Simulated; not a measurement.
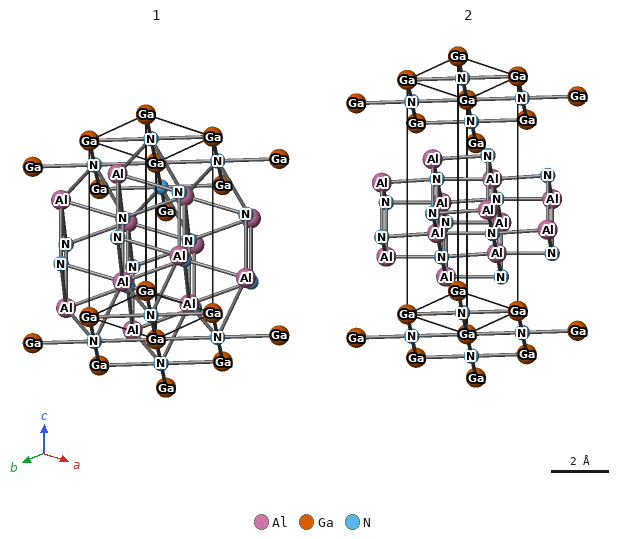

Two geometries of solid Al2GaN3 (built on the Hf2CuSb3-115 type type), drawn at one scale. One is the start of a relaxation, the other its converged end. The picture is a ball-and-stick view of the cell of the calculation, repeated 2 × 2 × 1 with one cell outlined, seen from a free direction.

All numbers below come from an electronic-structure code, DFT, PBEsol, plane waves, PAW. Set-up: plane-wave cutoff 420 eV; k-point mesh 8 × 8 × 4; occupations fermi dirac; smearing width 0.03 eV; no spin polarisation; cell and atoms relaxed; force threshold 0.01 eV/Å; at most 120 steps.

> Which one is relaxed?

Structure 2 is the relaxed one. The largest moves relative to the cell, 1.13 Å, are those of Al atoms. Largest moves by element: Al 1.13 Å, N 0.03 Å. Ga stays in place. The drawn cell changes as follows: a = b 3.085 → 2.767 Å (−10.3 %), c 6.768 → 8.996 Å (+32.9 %); the volume changes by +6.9 %. Among the contacts that change: Al–N 2.354 → 3.758 Å, Al–Ga 2.354 → 3.758 Å, Al–N 2.315 → 1.958 Å, Al–N 2.435 → 2.080 Å. Bonds break: Al–N (2.35 → 3.76 Å). Bond angles that change, for instance: N–Al–N 140.8° → 175.7°, Al–N–Al 140.8° → 175.7°, N–Al–N 83.6° → 89.9°. The space group stays P-4m2 (No. 115). Over 16 accepted moves (20 points after the start) the energy falls by 1327 meV per atom. Largest force component: 6.4 eV/Å at the start, 0.0029 eV/Å at the end. The pressure goes from −10.19 to 0.01 GPa. The SCF was repeated 4 times at an unchanged geometry on a basis and grid sized afresh for the cell, which shifted the energy by 21.2 meV per atom at most.

Run time: the PBEsol relaxation behind this (6 atoms in its input) took 67 s (wall time) on 2 threads of Arm Neoverse V2, with a peak memory of 0.4 GiB. Launch command: `dft run input.yaml --threads 2 --pin off --max-ram 2211MiB --backend cpu --events-out ev --progress --plain --runs-dir out`. The host was shared, so the time is rough. The program was a development build.
